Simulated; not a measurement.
**Zn2SeS: geometry relaxation (part 1 of 2)**

- system: Zn2SeS (P3m1, 4 atoms in the cell)
- method: DFT, PBEsol, plane waves, PAW, no spin polarisation

The structure was built on a prototype by a generator; it need not be a known phase. Figures and captions count atoms from 1; the log counts them from 0 in places.

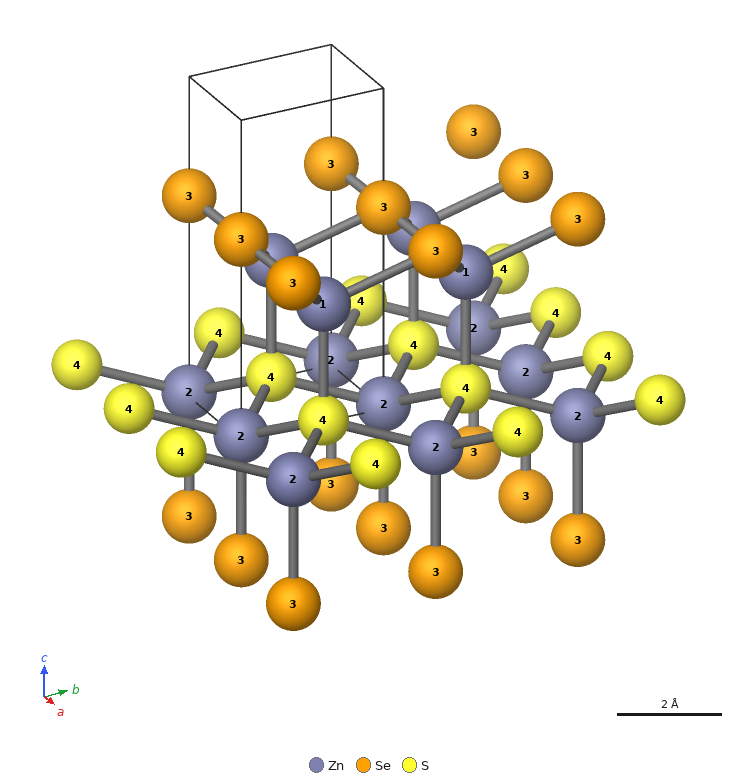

Figure 1. The structure as given in the input (ball-and-stick view of the cell of the calculation, repeated 2 × 2 × 1, seen slightly off an axis; bonded neighbours outside the cell are drawn too; atoms are numbered from 1 in the order of the input).

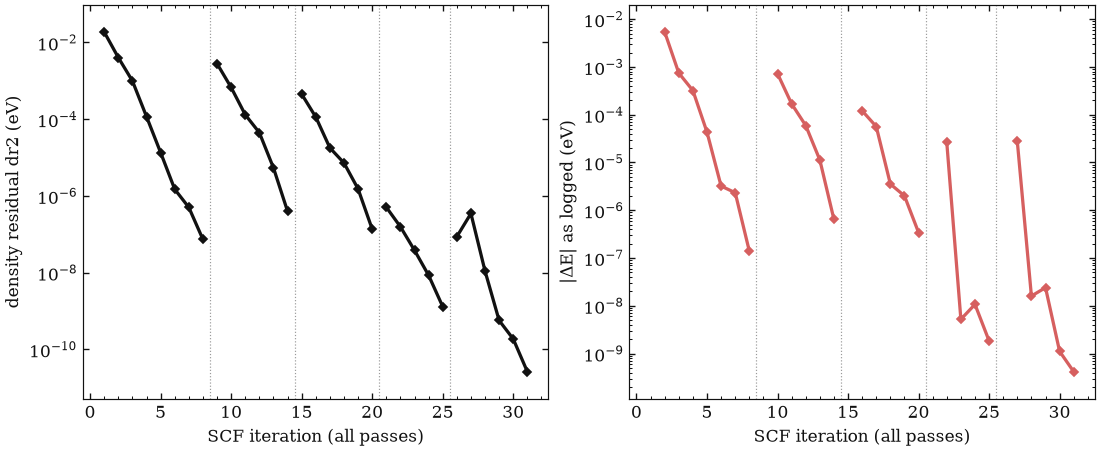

Figure 2. Convergence of the self-consistent field: density residual dr2 and size of the energy change against the SCF iteration. The dotted lines part the SCF passes of the relaxation: geometry steps, rejected trials and re-solves on a re-selected basis. The 5 passes take 5 to 8 iterations each, 31 in all.

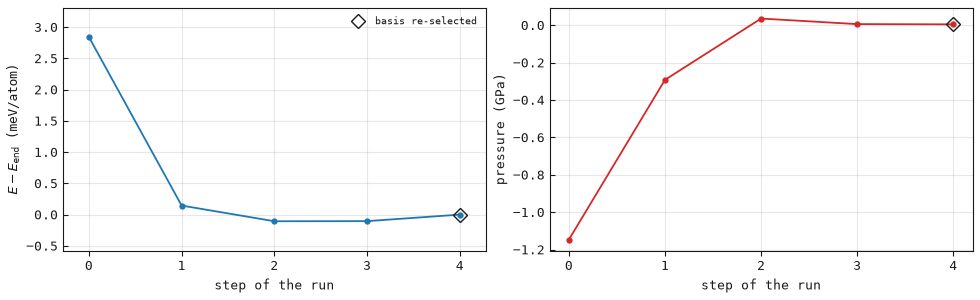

Figure 3. Progress of the relaxation, step by step (the first geometry is step 0 here and step 1 in the log).

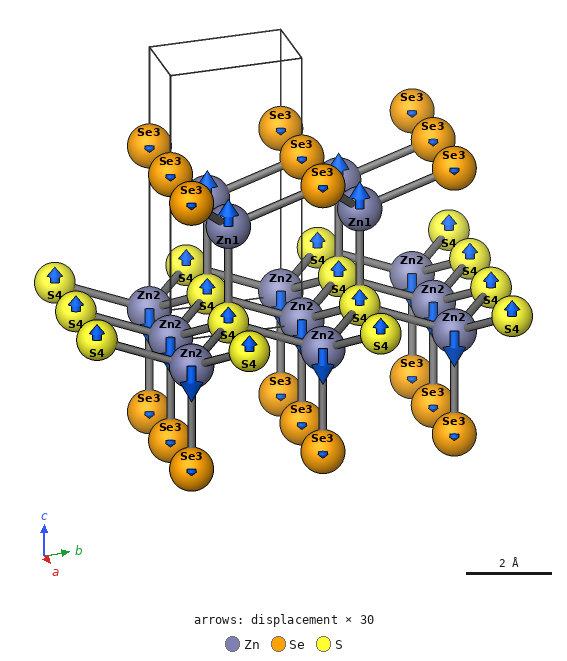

Figure 4. The starting structure with the displacements (without the part carried along by the change of the cell) as blue arrows, magnified 30 times (ball-and-stick view of the cell of the calculation, repeated 2 × 2 × 1, with bonded neighbours outside it, seen at an oblique angle). The largest move relative to the cell is that of Zn2, 0.029 Å. By element the largest moves are Zn 0.029 Å, S 0.013 Å, Se 0.006 Å. The volume changes by −1.6 %, with a = b 3.907 → 3.879 Å (−0.7 %), c 6.385 → 6.373 Å (−0.2 %). Among the contacts that change: Zn2–Se3 2.473 → 2.444 Å, Zn1–Se3 2.436 → 2.410 Å, Zn1–S4 2.314 → 2.319 Å. The space group stays P3m1 (No. 156). After 3 geometry steps the energy has fallen by 2.9 meV per atom. Largest force component: 0.23 eV/Å at the start, 0.0032 eV/Å at the end. Pressure: −1.15 GPa at the start and 0.00 GPa at the end. A last SCF at the same geometry on a re-selected plane-wave basis shifts the energy by +0.1 meV per atom. (Atoms are counted from 1 in the order of the input.)

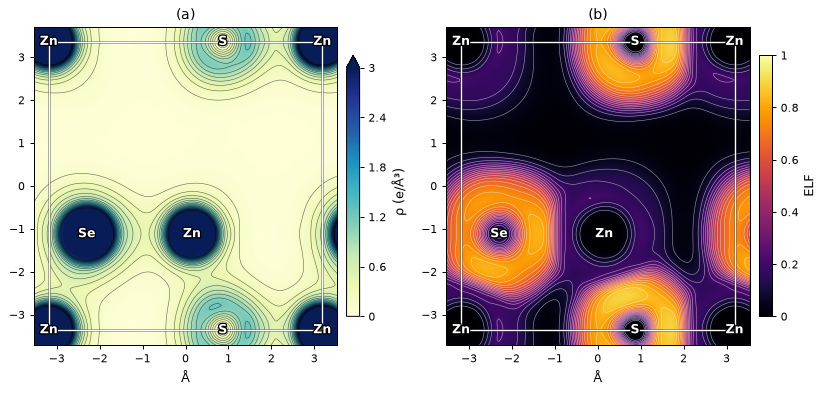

Figure 5. (a) valence charge density (pseudo); (b) electron localisation function on the (110) plane of the conventional cell. The section cuts through Zn, Se and S sites. Zn–S (2.32 Å): ρ is about 0.5 e/Å³ halfway; the ELF is about 0.55 at the midpoint. Zn–Se (2.41 Å): the density is about 0.5 e/Å³ at the midpoint; the ELF is about 0.60 at the midpoint. Away from the nuclei the density in this plane falls to 0.01 e/Å³ at its lowest. In a PAW calculation such maps are meaningful between the atoms, not at the nuclei.

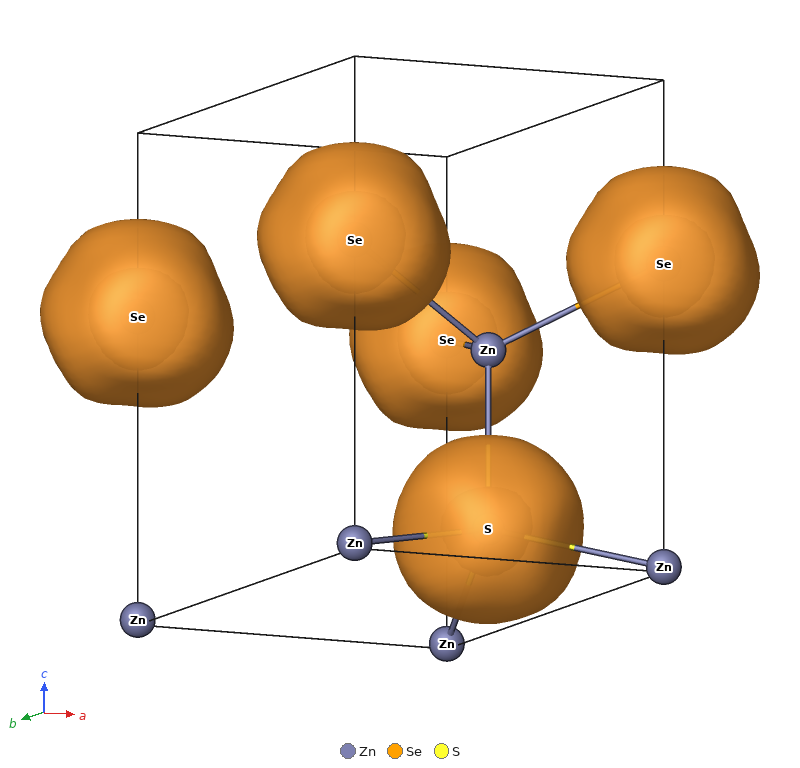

Figure 6. Isosurface of the electron localisation function at 0.7 (orange), seen at an oblique angle. Only the valence region is drawn (cores and ρ < 0.01 e/Å³ removed). Sticks mark near contacts. The outline is the cell set on symmetry axes. Profiles from the grid: Zn–S (2.32 Å): the ELF is about 0.55 at the midpoint. Zn–Se (2.41 Å): the ELF is about 0.60 at the midpoint.

The input and output of the run follow.

### Input
```yaml
crystal:
  lattice:
    - [3.90650284, 0.0, 0.0]
    - [-1.95325142, 3.3831307, 0.0]
    - [0.0, 0.0, 6.38548166]
  atoms:
    - { symbol: Zn, position: [0.66666667, 0.33333333, 0.48369859] }
    - { symbol: Zn, position: [0.0, 0.0, 0.01510741] }
    - { symbol: Se, position: [0.0, 0.0, 0.62788681] }
    - { symbol: S, position: [0.66666667, 0.33333333, 0.12130819] }
kpoints:
  mp_grid: { grid: [6, 6, 4] }
hamiltonian:
  xc: pbesol
scf:
  occupations: { method: fermi_dirac, width: 0.03 }
relax:
  f_tol: 0.01
  cell: {}
  max_steps: 120
output:
  write_density: true
  write_potential: true
  elf: true
  volumetric_format: npy
```

Launch command:
```bash
dft run input.yaml --threads 2 --pin off --max-ram 2211MiB --backend cpu --events-out ev --progress --plain --runs-dir out
```

### Output
```
Engine: dft, aarch64-unknown-linux-gnu
Pseudopotentials: kind: paw
Pseudopotential: Zn, paw, valence charge 12, recommended cutoff 420 eV (normal), Zn.paw
Pseudopotential: Se, paw, valence charge 16, recommended cutoff 420 eV (normal), Se.paw
Pseudopotential: S, paw, valence charge 6, recommended cutoff 420 eV (normal), S.paw
Functional definition: PBEsol
  exchange = pbesol_x
  correlation = pbesol_c
Crystal: 4 atoms, lattice volume = 84.392 Å³
Basis set: ecut = 420 eV, 1665 PW (Γ), exchange–correlation on 54×54×90 points (8 copies of the dense FFT grid, shifted against one another)
Bands: 28, of which v1, the nominal top of the filled ones, is band 23 counted from 1 (22 counted from 0)
Symmetry: 6 space group operations
Space group: P3m1 (ITA 156), of the structure as read, at distance tolerance 4.4e-5 Å
k-points: 24 of 144 (time reversal used)
Non-local potential: Zn, projectors of the file, l = 0: 2, l = 1: 2, l = 2: 3, l = 3: 1
Non-local potential: Se, projectors of the file, l = 0: 2, l = 1: 2, l = 2: 3, l = 3: 1
Non-local potential: S, projectors of the file, l = 0: 2, l = 1: 2, l = 2: 2
PAW form: soft (Blöchl's): semilocal exchange-correlation on the pseudo side does not see the compensation charge
PAW frozen core: Zn, regenerated for the run's functional, and the local potential with it (the file was generated under x = pbe(κ = 0.804, μ = 0.2195149727645171), c = pbe(β = 0.06672455060314922))
PAW frozen core: Se, regenerated for the run's functional, and the local potential with it (the file was generated under x = pbe(κ = 0.804, μ = 0.2195149727645171), c = pbe(β = 0.06672455060314922))
PAW frozen core: S, regenerated for the run's functional, and the local potential with it (the file was generated under x = pbe(κ = 0.804, μ = 0.2195149727645171), c = pbe(β = 0.06672455060314922))
PAW one-centre angular grid: Zn, 590 points (default); XC on 64 Gauss nodes
PAW one-centre angular grid: Se, 590 points (default); XC on 64 Gauss nodes
PAW one-centre angular grid: S, 110 points (default); XC on 64 Gauss nodes
Initial density: superposition of atomic densities (neutral atoms: chi_scale 0, normalization atom), corrected by the library's trained network
Initial wavefunctions: pseudopotential atomic-orbital guess
Functional: x = pbesol(κ = 0.804, μ = 0.12345679012345678), c = pbesol(β = 0.046)
SCF iter   1: F=—  HF=-12873.822975 eV  |F-HF|=—  |Δ(HF+E_count)|=         —  Δρ=4.50e-3  dr2=1.88e-2  ethr=1.77e-3  ⟨swp⟩=6.0  Hψ=3167  notcnv=0
preconditioner: auto → Resta (q_TF=auto, 2.466 Å⁻¹)  ε∞=6.1  [insulator: Δε(μ)=1.312 eV  Ē_g=10.788 eV  σ=0.030 eV  W_gap=1.00  n_scr=22 (ndim 8)  ℏωp=24.3 eV  f_vac=0.070  D(μ)=0.00/eV (n_scr^D=0)  ε∞_Penn≈6.1]
SCF iter   2: F=—  HF=-12873.817577 eV  |F-HF|=—  |Δ(HF+E_count)|=   5.40e-3  Δρ=1.64e-3  dr2=4.05e-3  ethr=4.09e-5  ⟨swp⟩=2.0  Hψ=1345  notcnv=0  defer=23
SCF iter   3: F=—  HF=-12873.816830 eV  |F-HF|=—  |Δ(HF+E_count)|=   7.46e-4  Δρ=1.27e-3  dr2=9.96e-4  ethr=8.80e-6  ⟨swp⟩=2.0  Hψ=1158  notcnv=0  defer=23
SCF iter   4: F=—  HF=-12873.816509 eV  |F-HF|=—  |Δ(HF+E_count)|=   3.21e-4  Δρ=3.51e-4  dr2=1.17e-4  ethr=2.17e-6  ⟨swp⟩=2.0  Hψ=985  notcnv=0  defer=23
SCF iter   5: F=—  HF=-12873.816552 eV  |F-HF|=—  |Δ(HF+E_count)|=   4.32e-5  Δρ=9.98e-5  dr2=1.35e-5  ethr=2.55e-7  ⟨swp⟩=2.7  Hψ=1018  notcnv=0  defer=23
SCF iter   6: F=—  HF=-12873.816549 eV  |F-HF|=—  |Δ(HF+E_count)|=   3.21e-6  Δρ=4.12e-5  dr2=1.49e-6  ethr=2.94e-8  ⟨swp⟩=2.0  Hψ=1081  notcnv=0  defer=23
SCF iter   7: F=—  HF=-12873.816552 eV  |F-HF|=—  |Δ(HF+E_count)|=   2.33e-6  Δρ=3.00e-5  dr2=5.01e-7  ethr=3.23e-9  ⟨swp⟩=2.0  Hψ=1201  notcnv=0  defer=23
SCF iter   8: F=-12873.816551 eV  HF=-12873.816551 eV  |F-HF|=7.17e-8  |Δ(HF+E_count)|=   1.40e-7  Δρ=9.68e-6  dr2=7.34e-8  ethr=2.17e-10  ⟨swp⟩=6.3  Hψ=4565  notcnv=0
SCF 1 converged in 8 iterations: F = -12873.816551 eV  dr2 = 7.34e-8
  greatest PAW one-centre occupation: 1.000 electrons in one spin orbital (limit 2), on the Se atom at site 2 (counted from 0), in its partial waves of l = 2
relax step   1: F+E_penalty+E_count = -12873.81655148 eV  Δ(F+E_penalty+E_count) = +0.000e0 eV  max|allowed force component| = 2.303e-1 eV/Å  Δτ_max = 0.0000 Å  P = -1.147 GPa  Ω = 84.392 Å³  (8 SCF iters, dr2 threshold 1.00e-7 eV, accepted)
Crystal: 4 atoms, lattice volume = 83.384 Å³
Initial density: handed on by an earlier stage of this run
Initial wavefunctions: those handed on with the density
iter 1 solved again at ethr=6.02e-6 eV; its pass at ethr=3.10e-3 eV (dr2=2.77e-3 eV) is discarded
SCF iter   1: F=—  HF=-12873.828308 eV  |F-HF|=—  |Δ(HF+E_count)|=         —  Δρ=1.87e-3  dr2=2.81e-3  ethr=6.02e-6  ⟨swp⟩=2.0  Hψ=3384  notcnv=0
preconditioner: auto → Resta (q_TF=auto, 2.471 Å⁻¹)  ε∞=6.0  [insulator: Δε(μ)=1.406 eV  Ē_g=10.880 eV  σ=0.030 eV  W_gap=1.00  n_scr=22 (ndim 8)  ℏωp=24.4 eV  f_vac=0.062  D(μ)=0.00/eV (n_scr^D=0)  ε∞_Penn≈6.0]
SCF iter   2: F=—  HF=-12873.827583 eV  |F-HF|=—  |Δ(HF+E_count)|=   7.25e-4  Δρ=9.11e-4  dr2=6.73e-4  ethr=6.02e-6  ⟨swp⟩=2.5  Hψ=950  notcnv=0
SCF iter   3: F=—  HF=-12873.827414 eV  |F-HF|=—  |Δ(HF+E_count)|=   1.69e-4  Δρ=3.52e-4  dr2=1.31e-4  ethr=1.46e-6  ⟨swp⟩=2.0  Hψ=1056  notcnv=0
SCF iter   4: F=—  HF=-12873.827354 eV  |F-HF|=—  |Δ(HF+E_count)|=   5.94e-5  Δρ=1.62e-4  dr2=4.46e-5  ethr=2.84e-7  ⟨swp⟩=2.0  Hψ=1053  notcnv=0
SCF iter   5: F=—  HF=-12873.827343 eV  |F-HF|=—  |Δ(HF+E_count)|=   1.13e-5  Δρ=5.09e-5  dr2=5.39e-6  ethr=9.70e-8  ⟨swp⟩=2.0  Hψ=999  notcnv=0
SCF iter   6: F=-12873.827342 eV  HF=-12873.827342 eV  |F-HF|=1.49e-7  |Δ(HF+E_count)|=   6.43e-7  Δρ=1.49e-5  dr2=3.97e-7  ethr=8.70e-10  ⟨swp⟩=8.6  Hψ=5449  notcnv=0
SCF 2 converged in 6 iterations: F = -12873.827342 eV  dr2 = 3.97e-7
  Residual-converged pass: ⟨swp⟩=1.4  Hψ=795  notcnv=0  max |occ|·‖R‖ = 7.0e-9 eV (tolerance 1.0e-8 eV)  dr2=3.97e-7  dr2_onsite=1.58e-7  max |Δocc| = 2.9e-23
relax step   2: F+E_penalty+E_count = -12873.82734221 eV  Δ(F+E_penalty+E_count) = -1.079e-2 eV  max|allowed force component| = 7.197e-2 eV/Å  Δτ_max = 0.0202 Å  P = -0.292 GPa  Ω = 83.384 Å³  energy of the carried Pulay correction = +3.572e-4 eV  (6 SCF iters, dr2 threshold 4.00e-7 eV, accepted)
Crystal: 4 atoms, lattice volume = 83.009 Å³
Basis set: ecut = 420 eV, 1653 PW (Γ), exchange–correlation on 54×54×90 points (8 copies of the dense FFT grid, shifted against one another)
iter 1 solved again at ethr=9.81e-7 eV; its pass at ethr=3.10e-3 eV (dr2=4.51e-4 eV) is discarded
SCF iter   1: F=—  HF=-12873.828529 eV  |F-HF|=—  |Δ(HF+E_count)|=         —  Δρ=7.77e-4  dr2=4.51e-4  ethr=9.81e-7  ⟨swp⟩=2.0  Hψ=3311  notcnv=0
preconditioner: auto → Resta (q_TF=auto, 2.473 Å⁻¹)  ε∞=6.0  [insulator: Δε(μ)=1.461 eV  Ē_g=10.901 eV  σ=0.030 eV  W_gap=1.00  n_scr=22 (ndim 8)  ℏωp=24.5 eV  f_vac=0.061  D(μ)=0.00/eV (n_scr^D=0)  ε∞_Penn≈6.0]
SCF iter   2: F=—  HF=-12873.828408 eV  |F-HF|=—  |Δ(HF+E_count)|=   1.21e-4  Δρ=3.82e-4  dr2=1.14e-4  ethr=9.80e-7  ⟨swp⟩=2.2  Hψ=990  notcnv=0
SCF iter   3: F=—  HF=-12873.828352 eV  |F-HF|=—  |Δ(HF+E_count)|=   5.66e-5  Δρ=1.12e-4  dr2=1.79e-5  ethr=2.48e-7  ⟨swp⟩=2.0  Hψ=1047  notcnv=0
SCF iter   4: F=—  HF=-12873.828348 eV  |F-HF|=—  |Δ(HF+E_count)|=   3.54e-6  Δρ=8.00e-5  dr2=7.23e-6  ethr=3.89e-8  ⟨swp⟩=2.0  Hψ=1056  notcnv=0
SCF iter   5: F=—  HF=-12873.828346 eV  |F-HF|=—  |Δ(HF+E_count)|=   2.00e-6  Δρ=3.30e-5  dr2=1.52e-6  ethr=1.57e-8  ⟨swp⟩=2.0  Hψ=1022  notcnv=0
SCF iter   6: F=-12873.828346 eV  HF=-12873.828346 eV  |F-HF|=6.83e-8  |Δ(HF+E_count)|=   3.42e-7  Δρ=8.81e-6  dr2=1.36e-7  ethr=7.04e-10  ⟨swp⟩=6.4  Hψ=4753  notcnv=0
SCF 3 converged in 6 iterations: F = -12873.828346 eV  dr2 = 1.36e-7
```

Cost: the PBEsol relaxation behind this (4 atoms in its input) took 16 s on 2 threads of Arm Neoverse V1, with a peak memory of 0.37 GiB. The host was shared, and the program was a development build.
